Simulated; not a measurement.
TbI3

Input

```
crystal:
  lattice:
    - [6.6444303193, 3.8361636334, 1.33867882]
    - [-6.6444303193, 3.8361636334, 1.33867882]
    - [0.0, -7.6723272669, 1.33867882]
  atoms:
    - { symbol: Tb, position: [0.1315443235, 0.1315443235, 0.1315443235] }
    - { symbol: I, position: [0.5300346912, 0.8322862542, 0.5300346912] }
    - { symbol: I, position: [0.5300346912, 0.5300346912, 0.8322862542] }
    - { symbol: I, position: [0.8322862542, 0.5300346912, 0.5300346912] }
basis:
  ecutwfc: 690
kpoints:
  mp_grid: { grid: [6, 6, 6] }
hamiltonian:
  xc: pbe
  pseudopotentials:
    kind: paw
    paw: { Tb: "pseudopotentials/pbe/nc/lanthanide_3plus/Tb.nc.paw" }
scf:
  occupations: { method: gaussian, width: 0.02 }
output:
  forces: true
  stress: true
  eigenvalues: true
  write_density: true
  write_potential: true
  elf: true
  volumetric_format: npy
relax:
  adjacent_minimum: "off"
  f_tol: 0.01
  max_steps: 80
  cell: { stress_tol: 0.05 }
```

Launched as:

```sh
dft run input.yaml --threads 1 --pin off --max-ram 2816MiB --backend cpu --events-out ev --progress --plain --runs-dir out
```

Below, planes, directions and counts refer to the conventional cell (a = 13.59 Å, b = 13.59 Å, c = 4.01 Å, α = 90.00°, β = 90.00°, γ = 120.00°).

The fields are those of the run's last geometry, not of the input's.

Space group R3m; a generated structure, not necessarily the stable one; computed without spin polarisation; no Hubbard U on the f states and no spin–orbit coupling.

These are results of an electronic-structure code, DFT PBE, scalar-relativistic, plane waves, PAW; 4f electrons in the core of a trivalent norm-conserving potential, not measurements.

### What can the converged valence pseudo-density and electron localisation function tell about the bonding?

Tb–I (3.07 Å): the density is about 0.26 e/Å³ at the midpoint; the ELF peaks at about 0.75 in the valence shell of I, 1.3 Å from its nucleus, and is about 0.50 at the midpoint.

### Metal or insulator at this level of theory?

It is gapped, with a Kohn–Sham gap of 2.2 eV on the k-point mesh (the band edges may lie off the mesh, which would make the gap smaller).

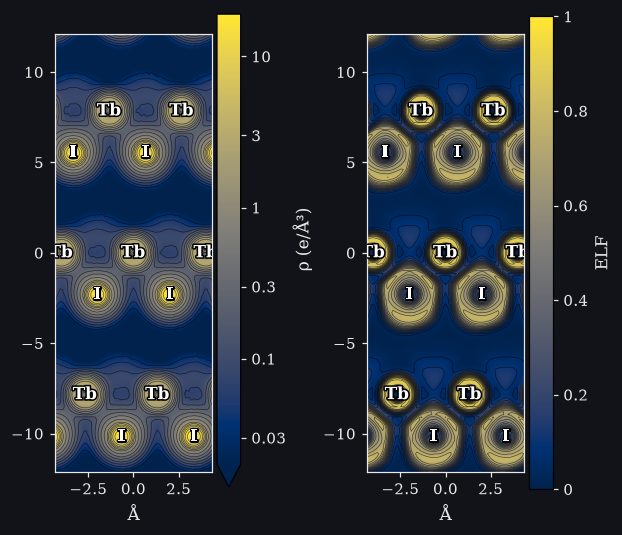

Computed valence pseudo-density and electron localisation function on the (110) plane of the conventional cell, in this order. 

The density is the valence pseudo-density of a pseudopotential calculation; it isn't the true density close to the nuclei.

Timing: a run of the PBE cell relaxation behind this (4 atoms in its input) took 5.4 min (wall time) on one thread of Arm Neoverse V2, with a peak memory of 0.88 GiB. The host was shared with other jobs. The program was a development build.
